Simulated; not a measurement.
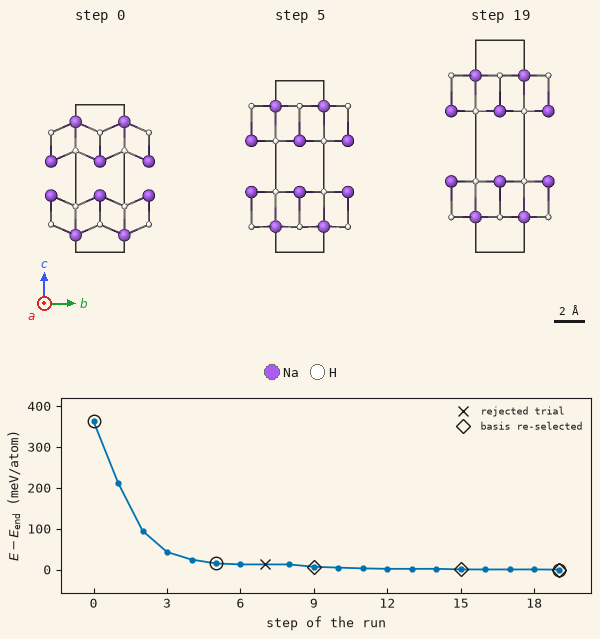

Frames of a relaxation of crystalline NaH (built on the HgF-139 type type), marked on the history of the run. Style: ball-and-stick. Shown: the conventional cell (2 times the calculation's cell), along the a axis. Lengths and directions refer to the drawn axes.

Method: DFT, PBEsol, plane waves, PAW.

Input
```yaml
crystal:
  lattice:
    - [-1.65121774, 1.65121774, 4.98462918]
    - [1.65121774, -1.65121774, 4.98462918]
    - [1.65121774, 1.65121774, -4.98462918]
  atoms:
    - { symbol: Na, position: [0.88451596, 0.88451596, 0.0] }
    - { symbol: Na, position: [0.11548404, 0.11548404, 0.0] }
    - { symbol: H, position: [0.6881518, 0.6881518, 0.0] }
    - { symbol: H, position: [0.3118482, 0.3118482, 0.0] }
kpoints:
  mp_grid: { grid: [10, 10, 10] }
hamiltonian:
  xc: pbesol
scf:
  occupations: { method: fermi_dirac, width: 0.03 }
relax:
  f_tol: 0.01
  cell: {}
  max_steps: 120
output:
  write_density: true
  write_potential: true
  elf: true
  volumetric_format: npy
```

Run as
```bash
dft run input.yaml --threads 2 --pin off --max-ram 29491MiB --backend cpu --events-out ev --progress --plain --runs-dir out
```

What happens along the run?

Answer. The largest moves relative to the cell, 0.72 Å, are those of Na1 and Na2. Na2 goes along +c. Largest moves by element: Na 0.72 Å, H 0.33 Å. Cell: a = b 3.302 → 3.283 Å (−0.6 %), c 9.969 → 14.326 Å (+43.7 %). Volume +42.0 %. Some distances before and after: Na1–Na2 2.303 → 4.756 Å, Na1–H3 1.958 → 2.417 Å, Na1–H4 2.445 → 2.321 Å, Na1–Na1 3.302 → 3.283 Å. Bond angles that change, for instance: H3–Na2–H3 145.5° → 179.5°, Na2–H3–Na2 145.5° → 179.5°, Na1–H3–Na2 107.2° → 89.7°. The space group stays I4/mmm (No. 139). Over 15 accepted moves (19 points after the start) the energy falls by 362 meV per atom. The largest force component goes from 1.5 to 0.0027 eV/Å. The pressure goes from 2.83 to 0.00 GPa. The line search rejected the trial step at point 7 of the run, counted from 0. At 3 points the geometry stayed and the basis and grid were re-selected for the new cell (energy shift of 5.8 meV per atom at most each time). Cost: 38 s on 2 threads of AMD EPYC 7R13 Processor (Zen 3), with other jobs on the host, peak memory 0.67 GiB. Energy changes below include the shifts from bases selected anew. From step 0 to 5: H atoms move most (0.47 Å), volume +13.5 %, energy −347 meV per atom. From step 5 to 19: H atoms move most (0.25 Å), volume +25.1 %, energy −15.2 meV per atom.

| step | E − E(0), meV/atom | largest force component, eV/Å | pressure, GPa | volume, Å³/atom | note |
| --- | --- | --- | --- | --- | --- |
| 0 | 0.00 | 1.5150 | 2.83 | 13.591 |  |
| 1 | -149.88 | 1.1946 | 2.32 | 13.419 |  |
| 2 | -267.47 | 0.6686 | 2.23 | 13.412 |  |
| 3 | -319.33 | 0.1921 | 1.87 | 13.965 |  |
| 4 | -337.85 | 0.0509 | 1.12 | 14.701 |  |
| 5 | -347.27 | 0.0094 | 0.55 | 15.431 |  |
| 6 | -349.71 | 0.0079 | -0.01 | 16.055 |  |
| 7 | -349.68 | 0.0149 | 0.05 | 16.077 | rejected |
| 8 | -349.73 | 0.0015 | 0.00 | 16.066 |  |
| 9 | -355.51 | 0.0005 | 0.47 | 16.066 | same geometry, new basis |
| 10 | -357.49 | 0.0093 | 0.31 | 16.426 |  |
| 11 | -359.41 | 0.0163 | 0.24 | 16.935 |  |
| 12 | -360.50 | 0.0039 | 0.05 | 17.662 |  |
| 13 | -360.54 | 0.0019 | 0.01 | 18.001 |  |
| 14 | -360.48 | 0.0043 | 0.00 | 18.111 |  |
| 15 | -361.88 | 0.0053 | 0.04 | 18.111 | same geometry, new basis |
| 16 | -362.03 | 0.0056 | 0.05 | 18.409 |  |
| 17 | -362.05 | 0.0035 | 0.04 | 18.958 |  |
| 18 | -361.95 | 0.0028 | 0.00 | 19.297 |  |
| 19 | -362.43 | 0.0027 | 0.00 | 19.297 | same geometry, new basis |
